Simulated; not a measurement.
W (Fd-3m, No. 227): coordinates from a relaxation with the program, DFT, r2SCAN, plane waves (500 eV) with PAW, scalar-relativistic; the starting structure was generated, so it need not be a known form of this composition.

```cif
data_structure
_symmetry_space_group_name_H-M 'Fd-3m:1'
_symmetry_Int_Tables_number 227
_cell_length_a 5.7916
_cell_length_b 5.7916
_cell_length_c 5.7916
_cell_angle_alpha 90.000
_cell_angle_beta 90.000
_cell_angle_gamma 90.000
_cell_volume 194.27
loop_
_atom_site_label
_atom_site_type_symbol
_atom_site_symmetry_multiplicity
_atom_site_Wyckoff_symbol
_atom_site_fract_x
_atom_site_fract_y
_atom_site_fract_z
_atom_site_occupancy
W1 W 8 b 0.25000 0.25000 0.75000 1
```

Question: What will a Z-contrast image along [211] show? The image is simulated as a sum over atoms of Z^1.8, blurred by a 0.50 Å probe (no channelling). The probe carries 15 % of its weight in a tail 2.5 times as wide. Shot noise and the speckle of an amorphous layer were added.

Answer: The columns repeat on a rectangular net of 2.05 × 3.34 Å (plane group p2mm). All columns are alike (W). The shortest distance between visible columns is 0.84 Å in projection. Along the beam the structure repeats every 7.09 Å (by the cell; the image doesn't show it).

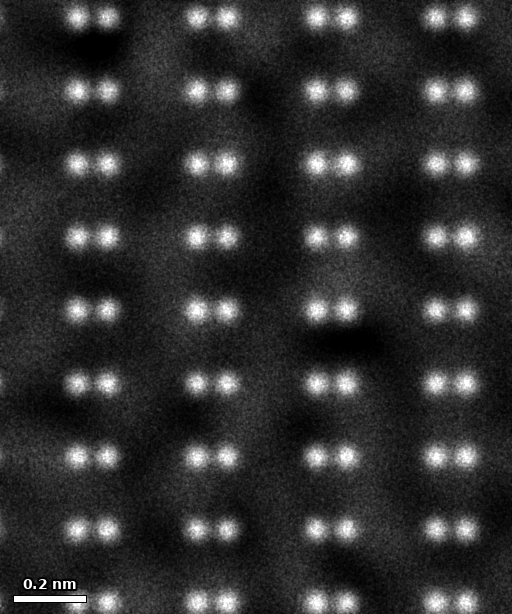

The simulated image.

Cost: the r2SCAN relaxation behind this (2 atoms in its input) took 25 s on one thread of Intel Xeon Platinum 8259CL (Skylake/Cascade Lake). The command was `dft run input.yaml --threads 1 --pin off --max-ram 3584MiB --backend cpu --events-out ev --progress --plain --runs-dir out`. The host was shared with other jobs. The program was a development build.
